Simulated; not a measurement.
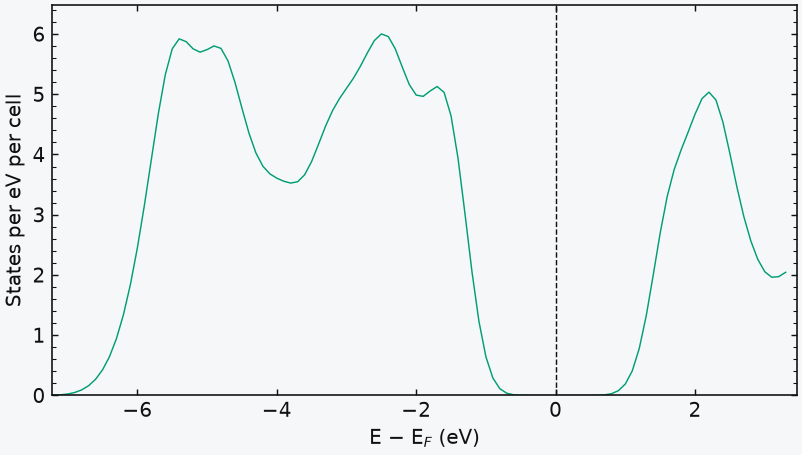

Density of states. Energies are counted from the Fermi level. The DOS curve is built from the levels of the k mesh with Gaussians 0.55 eV wide, which also blur the band edges; ripples of that width can come from the mesh.

Calculation on ZrTiO4, space group P-4m2, 6 atoms in the cell, relaxed with r2SCAN; a = 3.490 Å, c = 5.208 Å (tetragonal axes).

Level of theory: PBE, built-in PAW set, no spin polarisation, no spin-orbit coupling, 8×8×6 k mesh, 420 eV cutoff, Fermi-Dirac smearing of 0.02 eV.

Is there a gap at the Fermi level, and how wide?

Answer. There is a gap; over the k points computed it is 2.43 eV.

LDA, GGA and most meta-GGA functionals understate gaps. The cell is at 5 GPa in this functional. The cell was built by a generator and needn't be a form met in nature.

Cost: the PBE band structure behind this (6 atoms in its input) took 4.9 s on 4 threads of Arm Neoverse V1, with a peak memory of 0.4 GiB. The host was shared, so the time is rough. The program was a development build.
